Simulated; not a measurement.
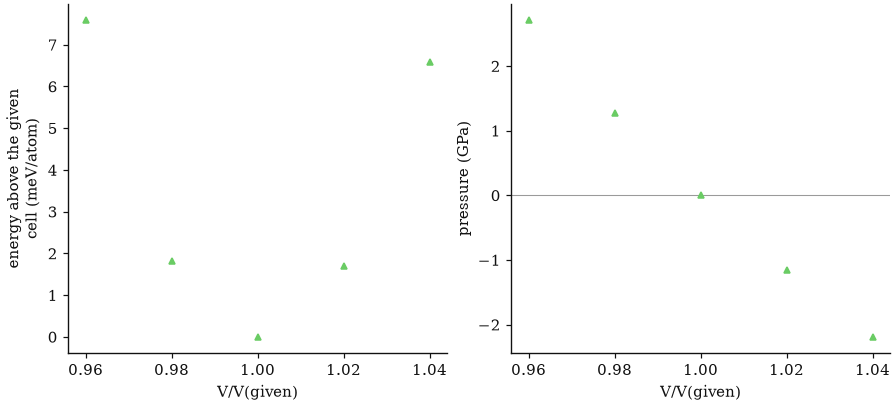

Plotted: energy above the given cell and pressure against V/V(given) for YbAs, space group Fm-3m (No. 225) (cell built by us, not taken from a database).

Cell as given: a = 4.037 Å, b = 4.037 Å, c = 4.037 Å, α = 60.00°, β = 60.00°, γ = 60.00°; 2 atoms.

Method: plane-wave density functional theory, PAW datasets, Gaussian smearing 0.05 eV: equation of state, the given zero-pressure cell scaled in volume with shape and atoms relaxed (as far as symmetry leaves them free). Level: LDA+U, collinear spin. Hubbard U_eff: Yb 6 eV. The state reached is without moments.

- exact exchange fraction: 0
- fraction rule: fixed
- exchange screening: 0 1/Å
- wave cutoff: 420 eV
- k mesh: 8×8×8

V(given) is 23.26 Å³/atom.

Give the values behind the plot as a table.

| V/V(given) | energy above the given cell (meV/atom) | pressure (GPa) |
| --- | --- | --- |
| 0.96 | 7.59 | 2.71 |
| 0.98 | 1.82 | 1.28 |
| 1.00 | 0.00 | 0.00 |
| 1.02 | 1.70 | −1.15 |
| 1.04 | 6.58 | −2.19 |

Caveats: filled bands differ between k-points; no spin-orbit coupling, which matters for these elements; in some of the runs the starting moments died away; state of the open shells carried from another run.

Timing: 5 of the runs behind this (LDA+U single point; inputs of 2 atoms) took 2.6 to 2.8 s of wall time each (median 2.7 s), on 4 threads of Arm Neoverse V2. Launch command: `dft run input.yaml --threads 4 --pin off --max-ram 6144MiB --backend cpu --events-out ev --progress --plain --runs-dir out`. The hosts were shared, so the times are rough. The program was a development build.
